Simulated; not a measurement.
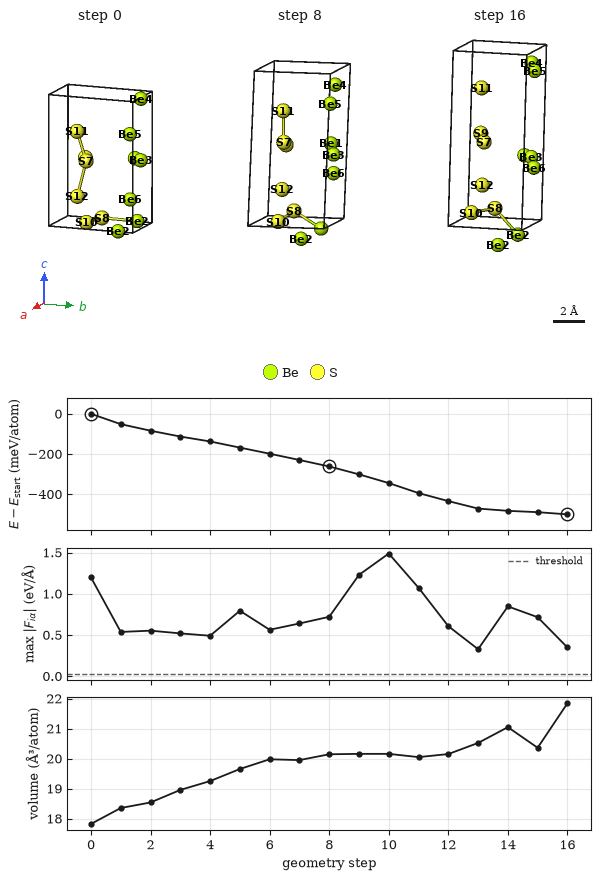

Frames of a relaxation of solid BeS (a generated structure, set up in P1) (coarse preliminary run), marked on the history of the run. A ball-and-stick model of the cell of the calculation, seen slightly off an axis.

All numbers below come from DFT PBE, scalar-relativistic, plane waves, PAW.

Input
```yaml
crystal:
  lattice:
    - [-4.3189931183, 0.0060115623, 0.0331317663]
    - [0.0433885787, 0.1040714581, -5.7105992216]
    - [0.0120231246, -8.6756736149, 0.1589391188]
  atoms:
    - { symbol: Be, position: [1.0499898265, 0.8078288428, 0.4857477072] }
    - { symbol: Be, position: [1.0075021898, 0.8269323831, 1.0048055655] }
    - { symbol: Be, position: [0.5295735825, 0.9854169439, 0.5165725235] }
    - { symbol: Be, position: [0.5082126032, 0.9826866273, 0.9833960166] }
    - { symbol: Be, position: [0.9873777588, 0.9608556853, 0.7494424318] }
    - { symbol: Be, position: [-0.0186658514, 0.9649307689, 0.2522970746] }
    - { symbol: S, position: [0.9521810545, 0.43384415, 0.5148582596] }
    - { symbol: S, position: [1.0347485815, 0.4130566308, 0.0089720915] }
    - { symbol: S, position: [0.5009578056, 0.3219610763, 0.4994335352] }
    - { symbol: S, position: [0.5033556463, 0.3367608987, 0.0067697202] }
    - { symbol: S, position: [0.9867589358, 0.3350646559, 0.7375142036] }
    - { symbol: S, position: [0.9580078668, 0.3317930973, 0.2401908707] }
basis:
  ecutwfc: 420
kpoints:
  mp_grid: { grid: [6, 4, 4] }
hamiltonian:
  xc: pbe
scf:
  occupations: { method: gaussian, width: 0.2 }
  lower_state_search: "off"
output:
  forces: true
  stress: true
  eigenvalues: true
relax:
  adjacent_minimum: "off"
  f_tol: 0.025
  max_steps: 60
  cell: { stress_tol: 0.25 }
```

Command:
```bash
dft run input.yaml --threads 1 --pin off --max-ram 2560MiB --backend cpu --events-out ev --progress --plain --runs-dir out
```

**What happens along the run?**

The run was cut off at its time limit before the relaxation converged, so the last structure is only a point on the way. Be5 moves most relative to the cell: 2.01 Å along [0 1 1]. Largest moves by element: Be 2.01 Å, S 0.94 Å. Cell: a 4.319 → 4.515 Å (+4.5 %), b 5.712 → 4.999 Å (−12.5 %), c 8.677 → 11.616 Å (+33.9 %), α 92.1° → 88.8°, β 90.2° → 89.6°, γ 90.9° → 90.3°. Volume +22.5 %. Near-neighbour distances that change, for instance: Be2–S11 3.577 → 1.956 Å, S7–S11 2.038 → 3.642 Å, Be6–S7 3.456 → 2.098 Å, Be1–S12 3.410 → 2.062 Å. New near contacts form: Be1–S12 (3.41 → 2.06 Å), Be2–S11 (3.58 → 1.96 Å), Be5–S8 (3.37 → 2.33 Å), Be6–S7 (3.46 → 2.10 Å). Near contacts open: S7–S11 (2.04 → 3.64 Å). Bond angles that change, for instance: Be2–S8–S12 105.0° → 126.3°, Be6–S12–S8 107.0° → 122.0°, Be2–S8–S10 105.8° → 117.8°. The space group stays P1 (No. 1). After 16 geometry steps the energy has fallen by 500 meV per atom. Largest force component: 1.2 eV/Å at the start, 0.35 eV/Å at the end. The pressure goes from 2.69 to −0.85 GPa. From step 0 to 8: Be6 moves most (1.34 Å), volume +13.0 %, energy −262 meV per atom. From step 8 to 16: Be1 moves most (1.38 Å), volume +8.4 %, energy −238 meV per atom.

Cost: the PBE cell relaxation behind this (12 atoms in its input) was stopped at its time limit after 9.6 min of wall time on one thread of Intel Xeon Platinum 8488C (Sapphire Rapids), with a peak memory of 0.65 GiB. The host was shared with other jobs. The program was a development build.
